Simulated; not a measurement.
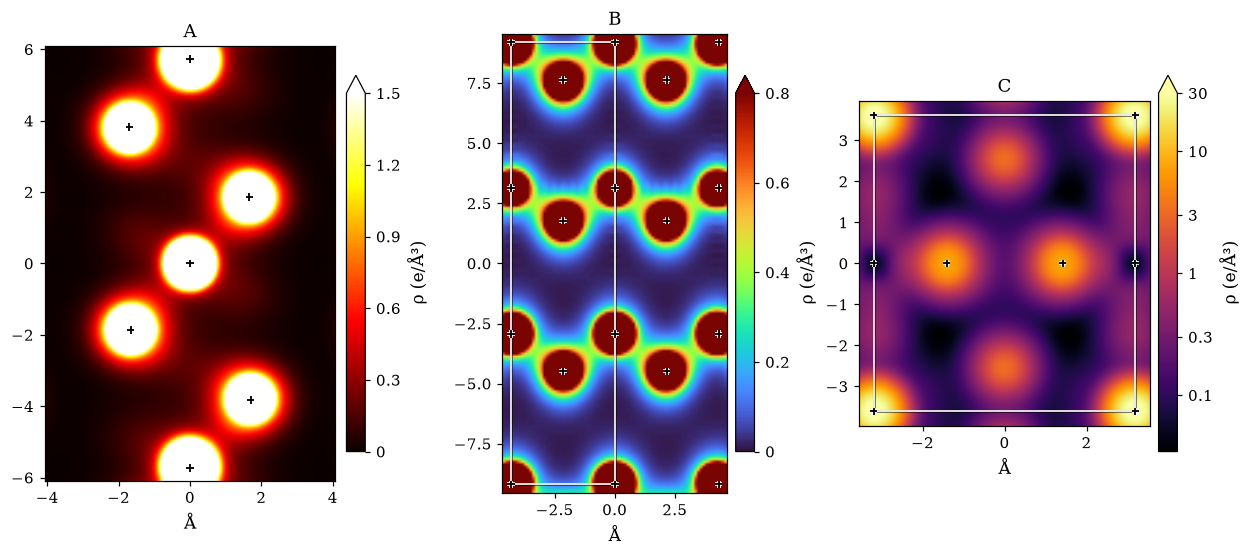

The valence charge density (pseudo) of 3 systems, each on a plane through atoms (crosses mark nuclei in the plane).

Method: DFT PBE, scalar-relativistic, plane waves, PAW.

System 1: HfSiO$_{4}$, the (011) plane of the conventional cell. Space group Cmmm; a structure generated by program, which may or may not match a known phase.

```
CELL_PARAMETERS angstrom
6.38727 0.00000 0.00000
0.00000 6.57988 0.00000
0.00000 0.00000 2.97468
ATOMIC_POSITIONS crystal
Hf 0.00000 0.50000 0.50000
Hf 0.50000 0.00000 0.50000
Si 0.00000 0.00000 0.00000
Si 0.50000 0.50000 0.00000
O 0.00000 0.17812 0.50000
O 0.50000 0.67812 0.50000
O 0.22133 0.50000 0.00000
O 0.72133 0.00000 0.00000
O 0.27867 0.00000 0.00000
O 0.77867 0.50000 0.00000
O 0.00000 0.82188 0.50000
O 0.50000 0.32188 0.50000
```

System 2: In$_{5}$GaAs$_{6}$, the (010) plane of the conventional cell. Space group P-4m2; a structure generated by program, which may or may not match a known phase.

System 3: VMo$_{3}$Se$_{8}$, the (110) plane of the conventional cell. Space group P-3m1; a structure generated by program, which may or may not match a known phase; computed without spin polarisation.

Which map belongs to which system?

Answer. Panel A is system 3, VMo$_{3}$Se$_{8}$: the plane holds V, Mo and Se. V–Se (2.50 Å): the density is about 0.45 e/Å³ at the midpoint. Panel B is system 2, In$_{5}$GaAs$_{6}$: the plane holds In, Ga and As. Ga–As (2.55 Å): the density is about 0.42 e/Å³ at the midpoint. Panel C is system 1, HfSiO$_{4}$: the plane holds Hf, Si and O. Si–O (1.78 Å): ρ at the midpoint is about 0.89 e/Å³.

Wall times: PBE single point (12 atoms), 6.9 min; PBE cell relaxation (2 runs, 6 to 12 atoms), 44 s to 25 min each. They ran on one thread of Intel Xeon at 2.5 GHz (Skylake/Cascade Lake). Launch command: `dft run input.yaml --threads 1 --pin off --max-ram 2560MiB --backend cpu --events-out ev --progress --plain --runs-dir out`. This isn't a like-for-like benchmark. The hosts were shared, and the program was a development build.
